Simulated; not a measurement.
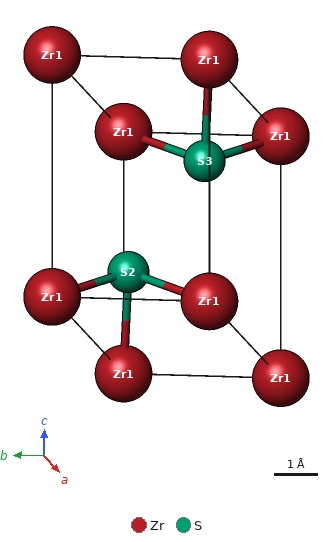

*The structure as given in the input (ball-and-stick view of the cell of the calculation, seen at an oblique angle; atoms are numbered from 1 in the order of the input). An atom can appear more than once, as a periodic image.*

Near neighbours in the periodic cell (some may lie outside the picture): Zr has 6 S at 2.57 Å; S has 3 Zr at 2.57 Å.

Single-point calculation of ZrS$_{2}$

System: ZrS$_{2}$ (P-3m1, 3 atoms in the cell).
Method: DFT, PBE, plane waves, PAW, no spin polarisation.

The structure was built on a prototype by a generator; it need not be a known phase. Some settings of this run were made unusual or wrong on purpose. Figures and captions count atoms from 1; the log counts them from 0 in places.

## What the program printed
```
Warning: crystal.symmetry: narrowed to the stabiliser of the k-point mesh — unitary ops 12 → 2; excluded 10 operations that carry a point of the 10×9×7 mesh (shift [0, 0, 0]) off the mesh (the run samples exactly the mesh kpoints.mp_grid names, as under crystal.symmetry.detect: false, and its converged state has the mesh's symmetry, not the crystal's; ε∞, the Born charges and the force constants of a linear response (`dielectric:` by the response, `phonons.method: dfpt`) are averaged over those of the crystal's operations that the state keeps within a tolerance, where `mesh_tensors`, `unaveraged_element` or `gamma_mean_max_change_ev_ang2` stands beside them; a row that `dielectric.field_direction` solves alone is averaged likewise, with nothing beside; a Γ-centred mesh of equal divisions is mapped onto itself by every operation and keeps the whole group, as does a half-shifted one under kpoints.further_shifts: images)
Engine: dft, x86_64-unknown-linux-gnu
Pseudopotentials: kind: paw
Pseudopotential: Zr, paw, valence charge 12, recommended cutoff 420 eV (normal), Zr.paw
Pseudopotential: S, paw, valence charge 6, recommended cutoff 420 eV (normal), S.paw
Functional definition: PBE
  parameter kappa = 0.804
  parameter beta = 0.06672455060314922
  exchange = pbe_x(kappa = kappa, mu = beta*pi^2/3)
  correlation = pbe_c(beta = beta)
Crystal: 3 atoms, lattice volume = 79.479 Å³
Basis set: ecut = 420 eV, 1547 PW (Γ), exchange–correlation on 50×50×96 points (8 copies of the dense FFT grid, shifted against one another)
Bands: 16, of which v1, the nominal top of the filled ones, is band 12 counted from 1 (11 counted from 0)
Symmetry: 2 space group operations
k-points: 316 of 630
Non-local potential: Zr, projectors of the file, l = 0: 3, l = 1: 2, l = 2: 2, l = 3: 2
Non-local potential: S, projectors of the file, l = 0: 2, l = 1: 2, l = 2: 2
PAW form: soft (Blöchl's): semilocal exchange-correlation on the pseudo side does not see the compensation charge
PAW one-centre angular grid: Zr, 590 points (default); XC on 64 Gauss nodes
PAW one-centre angular grid: S, 110 points (default); XC on 64 Gauss nodes
Initial density: superposition of atomic densities (neutral atoms: chi_scale 0, normalization atom), corrected by the library's trained network
Initial wavefunctions: pseudopotential atomic-orbital guess
Functional: x = pbe(κ = 0.804, μ = 0.2195149727645171), c = pbe(β = 0.06672455060314922)
SCF iter   1: F=—  HF=-5992.653795 eV  |F-HF|=—  |Δ(HF+E_count)|=         —  Δρ=1.24e-3  dr2=1.10e-3  ethr=1.77e-3  ⟨swp⟩=6.0  Hψ=28697  notcnv=0
preconditioner: auto → Resta (q_TF=auto, 2.235 Å⁻¹)  ε∞=5.7  [insulator: Δε(μ)=1.138 eV  Ē_g=7.694 eV  σ=0.050 eV  W_gap=1.00  n_scr=22 (ndim 8)  ℏωp=16.7 eV  f_vac=0.148  D(μ)=0.00/eV (n_scr^D=0)  ε∞_Penn≈5.7]
SCF iter   2: F=—  HF=-5992.653203 eV  |F-HF|=—  |Δ(HF+E_count)|=   5.93e-4  Δρ=6.87e-4  dr2=2.63e-4  ethr=4.60e-6  ⟨swp⟩=2.3  Hψ=10859  notcnv=0
SCF iter   3: F=—  HF=-5992.653425 eV  |F-HF|=—  |Δ(HF+E_count)|=   2.23e-4  Δρ=1.87e-4  dr2=9.75e-5  ethr=1.09e-6  ⟨swp⟩=2.1  Hψ=7121  notcnv=0
SCF iter   4: F=—  HF=-5992.653408 eV  |F-HF|=—  |Δ(HF+E_count)|=   1.74e-5  Δρ=5.91e-5  dr2=9.82e-6  ethr=4.06e-7  ⟨swp⟩=2.3  Hψ=6511  notcnv=0
SCF iter   5: F=—  HF=-5992.653415 eV  |F-HF|=—  |Δ(HF+E_count)|=   7.33e-6  Δρ=2.63e-5  dr2=8.68e-7  ethr=4.09e-8  ⟨swp⟩=2.0  Hψ=6964  notcnv=0
SCF iter   6: F=-5992.653417 eV  HF=-5992.653417 eV  |F-HF|=1.58e-8  |Δ(HF+E_count)|=   1.27e-6  Δρ=7.88e-6  dr2=9.00e-8  ethr=4.17e-10  ⟨swp⟩=3.9  Hψ=21367  notcnv=0
SCF 1 converged in 6 iterations: F = -5992.653417 eV  dr2 = 9.00e-8
  greatest PAW one-centre occupation: 0.995 electrons in one spin orbital (limit 2), on the Zr atom at site 0 (counted from 0), in its partial waves of l = 0
```

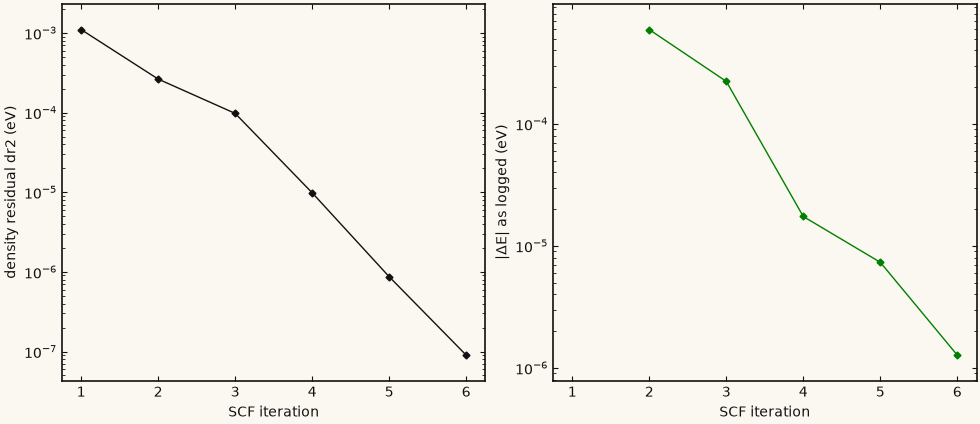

*Convergence of the self-consistent field: density residual dr2 and size of the energy change against the SCF iteration.*

The residual falls at every step.

```
SCF converged after 6 iterations
Free energy (F): -5992.653417 eV
Harris-Foulkes:  -5992.653417 eV  (|F-HF|=1.58e-8)
Internal energy: -5992.653417 eV  (E = F + TS)
E sigma→0 (E₀):  -5992.653417 eV
Fermi energy:    5.582737 eV
--- Per-component energies (eV) ---
  E_band       = -210.448802
  E_kinetic    = 545.627030
  E_local      = -1709.873583  (includes V_loc(G=0)·N_el)
  E_nonlocal   = 134.501172
  E_hartree    = 637.407993
  E_xc         = -356.452172
  E_vxc        = -366.370164  (∫ρ·V_xc dr)
  E_paw        = -4153.775382  (= ΣΔE_a)
  E_vpaw       = -89.141940  (= ΣTr[D̂ρ^β])
  E_aug_tail   = 0.000027  (compensation charges beyond the density's cutoff)
  E_ewald      = -1090.088502
  E_smearing   = -0.000000  (= −TS)
  E_closure    = -0.000000  (closes the sum)
  Σ components = -5992.653417   (vs F -5992.653417, Δ=0.00e0)
--- Forces (eV/Å), atoms counted from 1 ---
  atom   1  Zr     0.00000000     0.00000000     0.00000000
  atom   2  S     -0.00001608    -0.00008628     0.00025077
  atom   3  S      0.00001608     0.00008628    -0.00025077
  max |Σ_I F_I| component: 0.00e0 eV/Å
--- Stress (GPa, compression-positive) ---
        0.003989      -0.005411      -0.000095
       -0.005411       0.006211      -0.000498
       -0.000095      -0.000498       0.005830
  P = ⅓ Tr σ = 0.0053 GPa (0.053 kbar)
```

This output came from the following input.

## Input
```yaml
crystal:
  lattice:
    - [3.685182058001, 0.0, 0.0]
    - [-1.842591029, 3.191461279799, 0.0]
    - [0.0, 0.0, 6.7578045772]
  atoms:
    - { symbol: Zr, position: [0.0, 0.0, 0.0] }
    - { symbol: S, position: [0.3333333333333, 0.6666666666667, 0.2143236222] }
    - { symbol: S, position: [0.6666666666667, 0.3333333333333, 0.7856763778] }
basis:
  ecutwfc: 420
  ecutrho_ratio: 4
kpoints:
  mp_grid: { grid: [10, 9, 7] }
hamiltonian:
  xc: pbe
scf:
  occupations: { method: gaussian, width: 0.05 }
  max_iter: 100
output:
  forces: true
  stress: true
```

Run as:
```bash
dft run input.yaml --threads 4 --pin off --max-ram 7168MiB --backend cpu --events-out ev --progress --plain --runs-dir out
```

## What the run reported

- outcome: converged
- space group (tolerance 0.01 Å): P-3m1 (164)
- electrons treated: 24
- free energy: −5992.6534 eV
- Fermi energy: 5.583 eV
- pressure: 0.01 GPa
- largest force (length of the vector): under 0.001 eV/Å
- hardware: 4 threads of Intel Xeon (Sapphire Rapids), 32 GiB of memory available, shared host
- wall time: 3.8 s (CPU time 14 s)
- peak memory: 0.66 GiB

## Notes

The input was spoiled on purpose: a mesh that breaks the symmetry (`kpoints.mp_grid.grid`). It hardly changed the energy here: the run converged to that of the sound run within 1 meV per atom. The program warns: the k-point mesh lowers the symmetry that the run can use.
